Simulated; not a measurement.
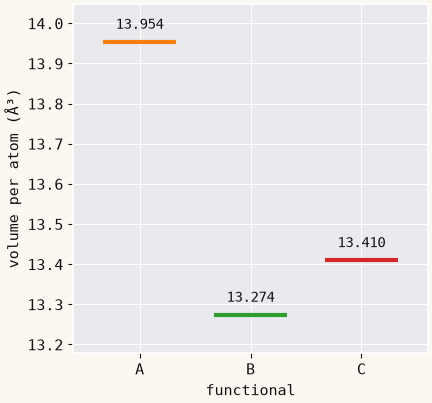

The plot gives the computed volume per atom by functional for CaF₂. The labels are replaced by letters. In alphabetical order the cases are: PBE; PBEsol; r2SCAN.

Calculation: relaxed lattice of one prototype by several density functionals, zero stress, symmetry kept, spin-unpolarised plane waves.

prototype fluorite host; atoms in cell 3; periodic directions 3.

Which letter stands for which functional?

A: PBE (14.0 Å³); B: PBEsol (13.3 Å³); C: r2SCAN (13.4 Å³).

Cost: 3 timed runs behind this (inputs of 3 atoms) took 1.2 to 5.4 s of wall time each, on 2 threads of AMD EPYC 7R13 (Zen 3). The machines were shared, so the times are rough. The program was a development build.
